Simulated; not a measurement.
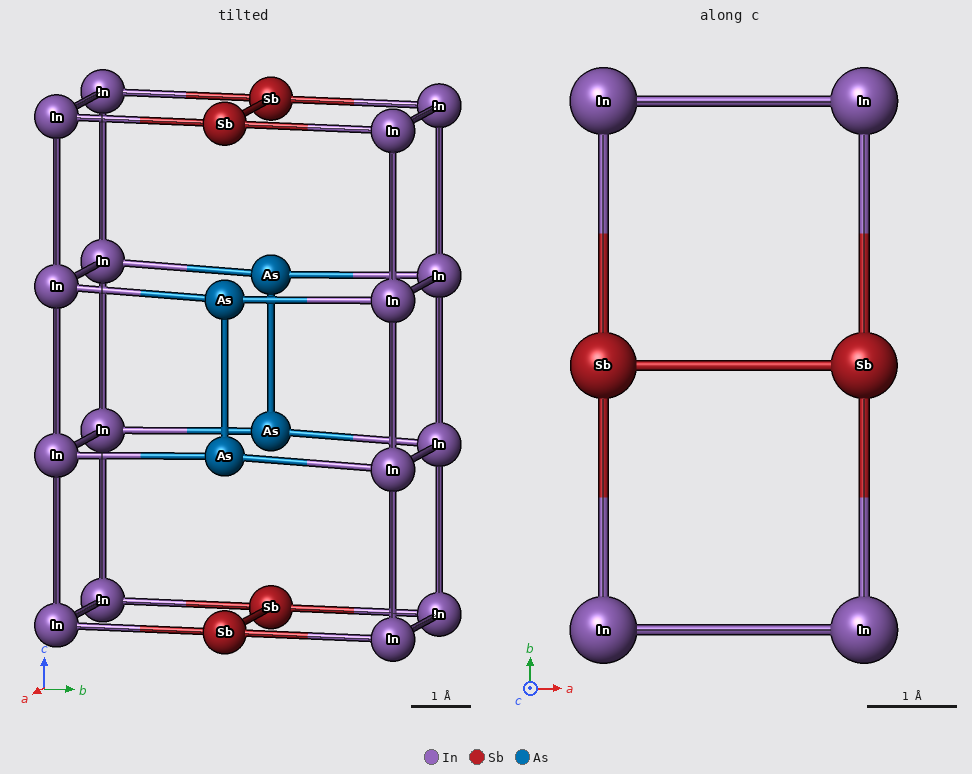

Crystal structure, ball-and-stick style, seen slightly off an axis and along the c axis. The conventional unit cell is drawn as a box. Cell: a = 2.96 Å, b = 6.01 Å, c = 8.85 Å, α = 90.00°, β = 90.00°, γ = 90.00°.

The structure was taken from a structure type filled with these elements by a generator (whether the compound takes this form wasn't checked). Earlier steps of the study may have refined or changed the cell and positions. It was the input of a calculation with the program.

What is this?

This is In3SbAs2. The atoms follow space group Pmmm (No. 47); the Bravais lattice is primitive orthorhombic. In the cell are 3 In, 1 Sb, 2 As, which makes 1 formula unit. By contacts within bonding range, the coordination numbers are In 6, Sb 4 and As 3.

Electronic-structure method: DFT PBE, scalar-relativistic, plane waves, PAW. Parameters: wavefunction cutoff 420 eV, the zone sampled with 12×8×4 points, Gaussian smearing of 0.1 eV, no spin polarisation.

Classify it as metallic or gapped, with the value.

No gap: in this calculation bands cross the Fermi level.

How charged are the atoms, by the Bader scheme?

In +0.12 to +0.22 e; Sb -0.03 e; As -0.27 e.

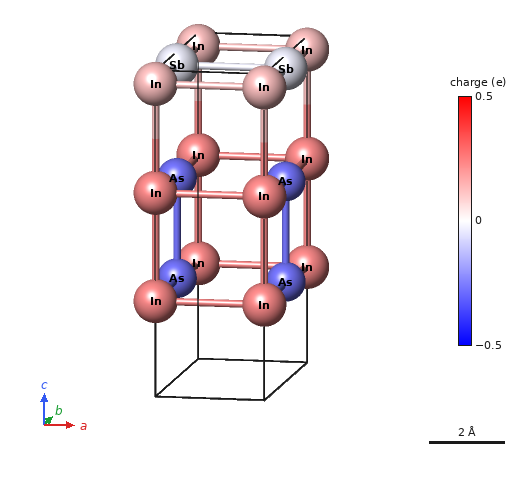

The atoms coloured by those charges. The run's cell of 6 atoms is drawn, so axes and origin can differ from the first picture.

Is this the optimised geometry for these settings?

Yes. All forces vanish to within 0.01 eV/Å. The pressure is 0.0 GPa, close to zero.

Timing: the PBE single point behind this (6 atoms in its input) needed 5 min of wall time on one thread of Intel Xeon at 2.7 GHz, with a peak memory of 1.2 GiB. The command was `dft run input.yaml --threads 1 --pin off --max-ram 2560MiB --backend cpu --events-out ev --progress --plain --runs-dir out`. The host was shared, so the time is rough. The program was a development build.
